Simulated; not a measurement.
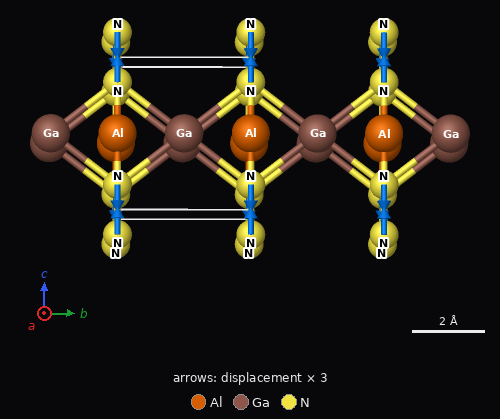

This is a relaxation of solid AlGaN2 (a generated structure, set up in Pmmm) (coarse preliminary run). The starting structure is drawn; blue arrows show the displacements (the part carried along by the change of the cell is left out), magnified 3 times.

The picture is a ball-and-stick view of the cell of the calculation, repeated 1 × 2 × 1 with one cell outlined, seen from a free direction.

These are results of DFT PBE, scalar-relativistic, plane waves, PAW, not measurements. Settings: plane-wave cutoff 420 eV; k-point mesh 6 × 6 × 4; occupations gaussian; smearing width 0.1 eV; no spin polarisation; cell and atoms relaxed; force threshold 0.04 eV/Å; at most 70 steps.

Atoms of which element are displaced furthest, and by how much?

Answer. Nitrogen: up to 0.27 Å, against 0.00 Å for gallium.

What did the optimiser do to the structure, and how much energy did it gain?

Answer. The largest moves relative to the cell, 0.27 Å, are those of N atoms. Ga and Al stay in place. Cell: a 3.608 → 2.703 Å (−25.1 %), b 3.739 → 5.337 Å (+42.8 %), c 4.284 → 5.158 Å (+20.4 %). Volume +28.8 %. Among the contacts that change: Ga–N 2.361 → 3.336 Å, Al–Ga 1.869 → 2.669 Å, Al–N 1.441 → 2.001 Å, N–N 1.402 → 1.156 Å. Bonds break, among them: Ga–N (2.36 → 3.34 Å). The space group stays Pmmm (No. 47). The energy falls by 11.046 eV per cell of the calculation in 18 accepted moves (21 points after the start). Largest force component: 18 eV/Å at the start, 0.03 eV/Å at the end. The pressure goes from 76.69 to 0.06 GPa. At 3 points the geometry stayed and the basis and grid were re-selected for the new cell (energy shift of 0.466 eV per cell of the calculation at most each time). The run took 42 s on 1 thread of Intel(R) Xeon(R) 6975P-C (Granite Rapids), with other jobs on the host, peak memory 0.42 GiB.

Limits of the set-up: layers or molecules are held without a dispersion correction, so any spacing between them is unreliable.
